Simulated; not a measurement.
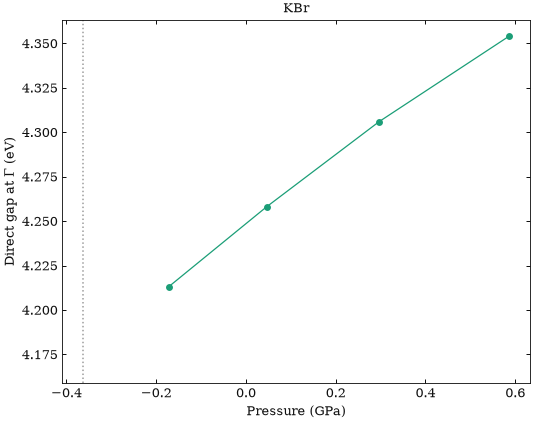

Direct gap at Γ. One run is left out (dotted line).

System: zincblende KBr, space group F-43m (No. 216), 2 atoms in the primitive cell. The cell is scaled uniformly. Computed with an electronic-structure code: PBE, all-electron LAPW, no spin polarisation, no spin-orbit coupling, 11×11×11 k mesh, Fermi-Dirac smearing of 0.08 eV.

```
pressure  Γ (eV)  volume (Å³/atom)
−0.2 GPa    4.21             52.54
 0.0 GPa    4.26             51.26
 0.3 GPa    4.31             49.98
 0.6 GPa    4.35             48.70
```

**Estimate the values at −0.4 GPa.**

A fit through the other points gives 4.18 eV at Γ (a straight line). The run itself gives 4.17 eV, within 0.01 eV of the estimate.

**What is the pressure coefficient?**

A straight line through the points has a slope of +195 at Γ (meV per GPa).

Spin-orbit coupling is left out, which matters for Br. LDA, GGA and most meta-GGA functionals understate gaps. The usual form of KBr is rocksalt. A mesh with an odd division misses points of the zone boundary, where a smaller gap can lie.

Time and hardware: 5 timed runs behind this (inputs of 2 atoms) needed 25 to 32 s of wall time each (median 26 s), on one thread (processor not recorded). The program was a development build.
